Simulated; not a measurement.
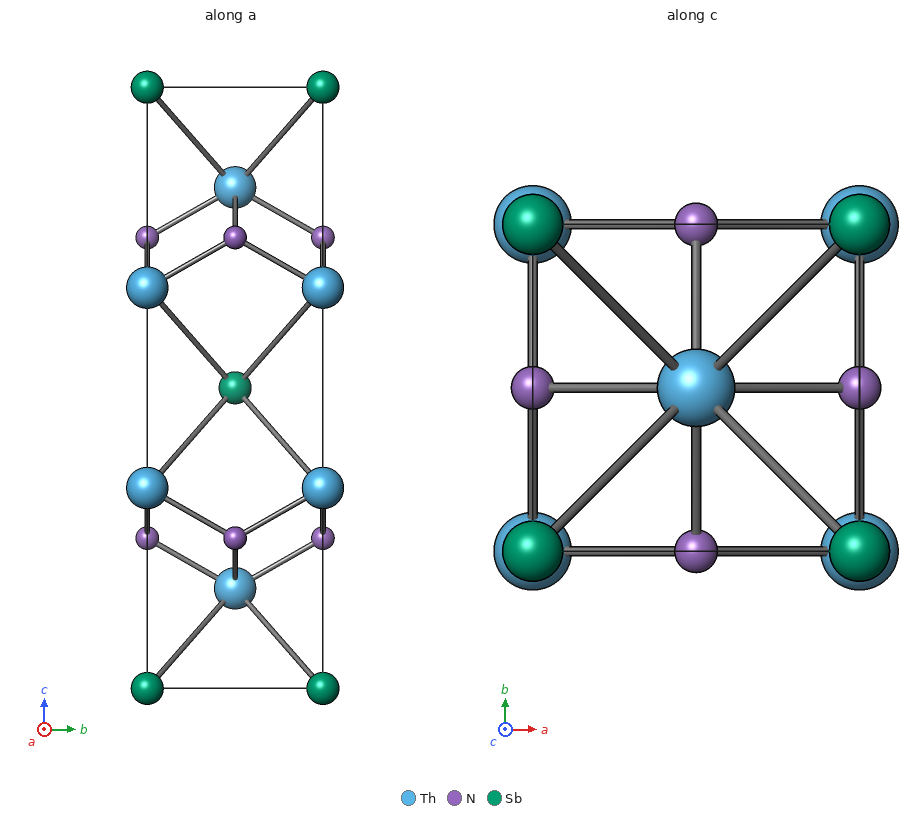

Drawn in the ball-and-stick manner and seen along the a axis and along the c axis. The wireframe shows the conventional unit cell.

Th2SbN2, space group I4/mmm (No. 139), a = 4.06 Å, b = 4.06 Å, c = 13.88 Å, α = 90.00°, β = 90.00°, γ = 90.00°.

Computed with DFT r2SCAN, scalar-relativistic, plane waves, PAW. Settings: 500 eV cutoff, k-points about 0.22 Å⁻¹ apart, Gaussian smearing of 0.05 eV, no spin polarisation.

**Does it come out as a metal, or with a gap?**

A metal: bands cross the Fermi level.

**What pressure does the calculation give for this cell?**

The computed pressure is -0.3 GPa (stretched: it would shrink).

The structure comes from a structure type known for this compound. Earlier steps of the study may have refined or changed the cell and positions. It went into a calculation with the program.

The r2SCAN single point behind this (5 atoms in its input) needed 18 s of wall time on 4 threads of Arm Neoverse V2, with a peak memory of 1 GiB. The host was shared, so the time is rough. The program was a development build.
